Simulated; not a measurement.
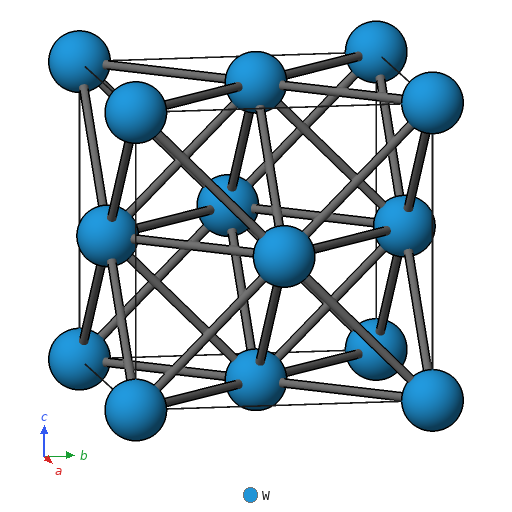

System: W, space group Fm-3m (No. 225). The picture shows the conventional cell.

Starting cell:
```
CELL_PARAMETERS angstrom
0.00000 2.00906 2.00906
2.00906 0.00000 2.00906
2.00906 2.00906 0.00000
ATOMIC_POSITIONS crystal
W 0.00000 0.00000 0.00000
```

Input of one of the runs behind the figure:
```
crystal:
  lattice:
    - [0.0, 1.9819117241, 1.9819117241]
    - [1.9819117241, 0.0, 1.9819117241]
    - [1.9819117241, 1.9819117241, 0.0]
  atoms:
    - { symbol: W, position: [0.0, 0.0, 0.0] }
hamiltonian:
  xc: r2scan
  pseudopotentials:
    kind: paw
    paw:
      W: "pseudopotentials/W.paw"
basis:
  ecutwfc: 500
  fft_grid_basis: typed
kpoints:
  mp_grid: { grid: [15, 15, 15], shift: [0, 0, 0] }
magnetization:
  spin_polarized: false
scf:
  occupations: { method: fermi_dirac, width: 0.1 }
  lower_state_search: "off"
output:
  stress: true
```

Run as:
```bash
dft run input.yaml --threads 1 --pin off --max-ram 3584MiB --backend cpu --events-out ev --progress --plain --runs-dir out
```

Method: plane-wave DFT, scalar-relativistic PAW made under PBE with cores redone for the functional, no dispersion; the given relaxed cell is scaled uniformly, energy at zero smearing counts from the unscaled cell, pressure at the given Fermi-Dirac smearing is positive in compression. Level: r2SCAN, no spin polarisation.

wave cutoff 500 eV; smearing width 0.1 eV; k mesh 15×15×15.

V(given) is 16.22 Å³/atom.

Predict the energy change per atom and pressure against V/V(given). The V/V(given) takes the values 0.88, 0.92, 0.96, 1.00, 1.04, 1.08, 1.12.

A third-order Birch–Murnaghan fit gives V0 = 16.19 Å³/atom, B0 = 298 GPa and B′ = 3.9. The energy change per atom is 259 meV at V/V(given) 0.88 and 186 meV at 1.12; the lowest computed point is at V/V(given) 1.00 (0 meV). The pressure falls from 48.31 GPa at V/V(given) 0.88 to −27.07 GPa at 1.12, and changes sign near 1.00.

```csv
V/V(given),energy change per atom (meV),pressure (GPa)
0.88,259,48.31
0.92,106,28.86
0.96,24,12.88
1.00,0,-0.28
1.04,25,-11.07
1.08,89,-19.89
1.12,186,-27.07
```

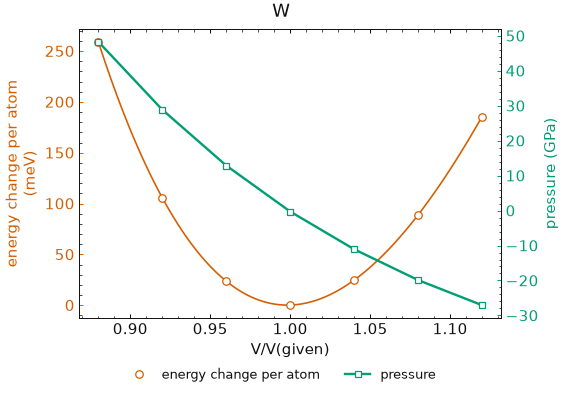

Run times: 7 timed runs behind this (r2SCAN equation of state) needed 4 to 7.7 s of wall time each (median 5.1 s), on one thread of Intel Xeon Platinum 8259CL (Skylake/Cascade Lake). The hosts were shared, so the times are rough. The program was a development build.
